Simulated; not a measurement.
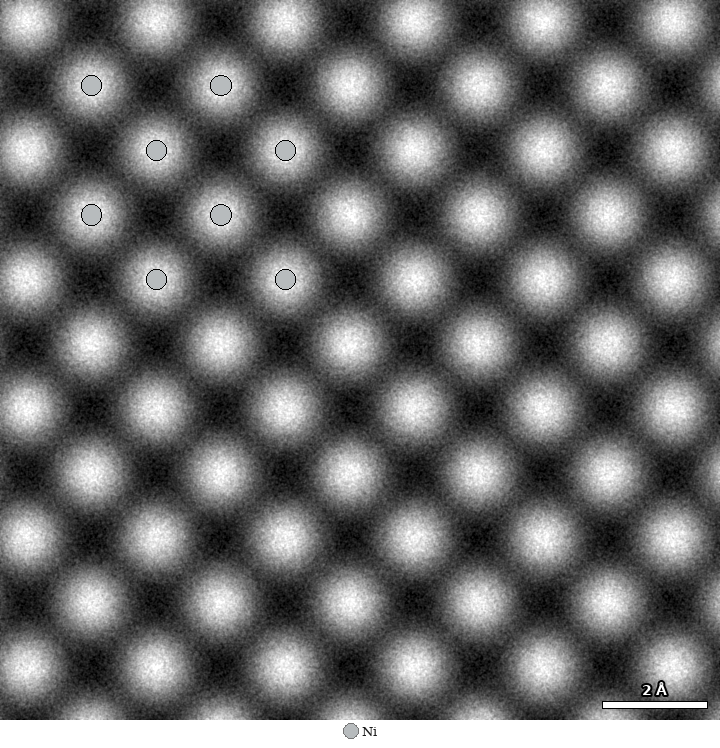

HAADF-like image of Ni (Fd-3m, No. 227) along [001]. The image is simulated as a sum over atoms of Z^1.7, blurred by a 0.90 Å probe (no channelling). The display is stretched by a gamma of 0.65; percentages refer to the linear signal. Shot noise was added. Atomic positions: the geometry relaxed with DFT, r2SCAN, plane waves (500 eV) with PAW, scalar-relativistic; the starting structure was generated, so it need not be a known form of this composition.

Coloured dots in one corner mark the columns of the model.

**What can be read from this image?**

The columns repeat on a square net with a repeat of 1.78 Å (plane group p4mm). All columns are alike (Ni). The shortest distance between visible columns is 1.78 Å in projection. Along the beam the structure repeats every 5.03 Å (by the cell; the image doesn't show it).

The r2SCAN relaxation behind this (2 atoms in its input) took 2.3 min of wall time on one thread of Intel Xeon Platinum 8259CL (Skylake/Cascade Lake). The host was shared, so the time is rough. The program was a development build.
